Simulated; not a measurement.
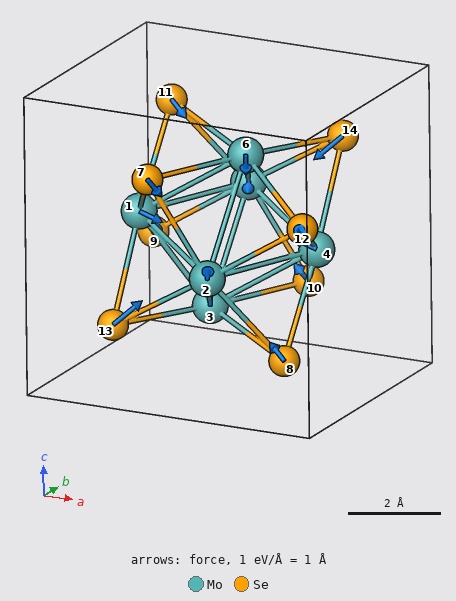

Starting geometry of crystalline Mo$_{3}$Se$_{4}$ (a generated structure, set up in R-3) with the computed forces as blue arrows. Style: ball-and-stick. Shown: the cell of the calculation, slightly off an axis.

All numbers below come from DFT, PBE, plane-wave PAW, default files, scalar-relativistic, frozen cores. (plane-wave cutoff 420 eV; k-point mesh 6 × 6 × 6; occupations fermi dirac; smearing width 0.05 eV; no spin polarisation; potentials kind: paw, frozen_core: stored; atoms relaxed in a fixed cell; force threshold 0.02 eV/Å; at most 60 steps)

### What follows when this structure is relaxed?

It isn't relaxed: the largest force vector, on Se atoms, is 0.86 eV/Å. The final displacements follow the starting forces only in part (cosine between the two patterns 0.83). The energy falls by 0.252 eV per cell of the calculation in 2 accepted moves (4 points after the start). Largest force component: 0.86 eV/Å at the start, 0.011 eV/Å at the end. The line search rejected the trial steps at points 1, 3 of the run, counted from 0. The largest moves, 0.077 Å, are those of Se atoms. By element the largest moves are Se 0.077 Å, Mo 0.058 Å. The lattice vectors keep their values. Near-neighbour distances that change, for instance: Mo–Mo 2.884 → 2.798 Å, Mo–Mo 2.735 → 2.678 Å, Mo–Se 2.599 → 2.551 Å, Mo–Se 2.648 → 2.606 Å. Bond angles that change, for instance: Mo–Se–Mo 77.7° → 81.2°, Mo–Se–Mo 132.0° → 134.3°, Mo–Se–Mo 122.9° → 125.0°. The space group stays R-3 (No. 148).

The run behind this (14 atoms in its input) took 64 s (wall time) on 4 threads of Intel Xeon Platinum 8488C (Sapphire Rapids), with a peak memory of 2 GiB. Command: `dft run input.yaml --threads 4 --pin off --max-ram 8192MiB --backend cpu --events-out ev --progress --plain --runs-dir out`. The host was shared, and the program was a development build.
